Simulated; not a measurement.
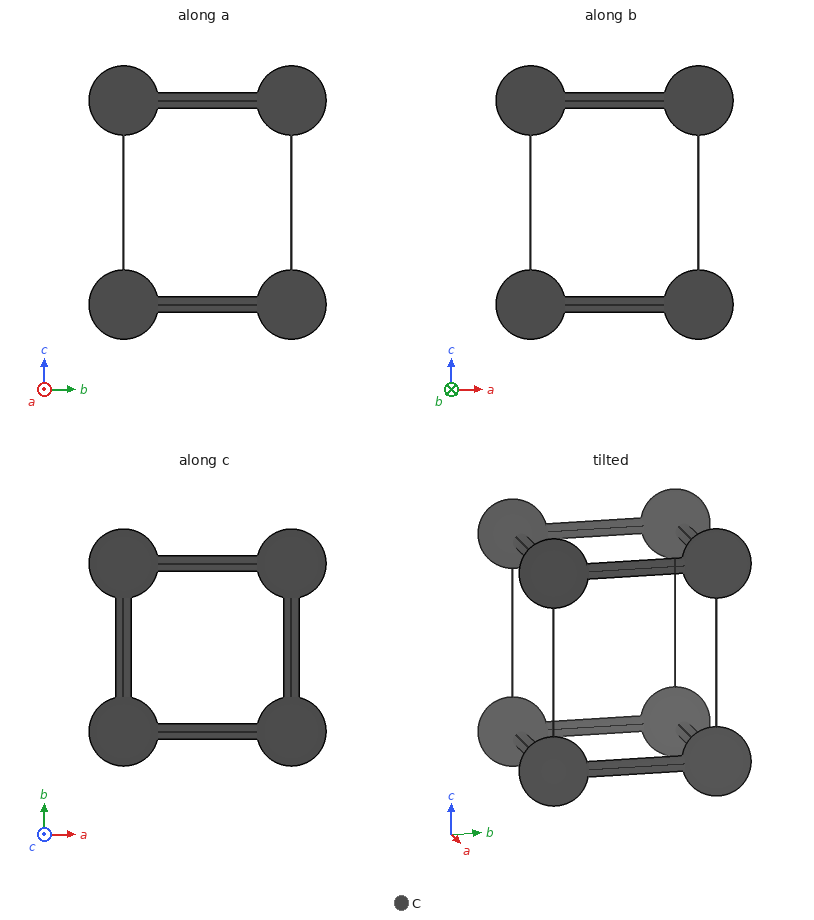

Ball-and-stick representation of a periodic structure, projected along the a axis, along the b axis, along the c axis and slightly off an axis. The wireframe shows the conventional unit cell.

Lattice parameters: a = 1.684 Å, b = 1.684 Å, c = 2.049 Å, α = 90.00°, β = 90.00°, γ = 90.00°. Put a along x and b in the xy plane.

**Record the structure as a POSCAR file.**

```
C
1.0
     1.684    0.000    0.000
     0.000    1.684    0.000
     0.000    0.000    2.049
C
1
Direct
  0.0000 0.0000 0.0000
```

The structure comes from a random cell made by a generator, so it need not be a real form of the element. Earlier steps of the study, as a rule a relaxation of our own, may have changed the cell and positions, so they can lie some per cent off the listed ones. The program was used for an electronic-structure calculation on it.

Timing: the PBE single point behind this (4 atoms in its input) took 3.9 s of wall time on one thread of Intel Xeon at 2.5 GHz (Skylake/Cascade Lake), with a peak memory of 0.31 GiB. The host was shared with other jobs. The program was a development build.
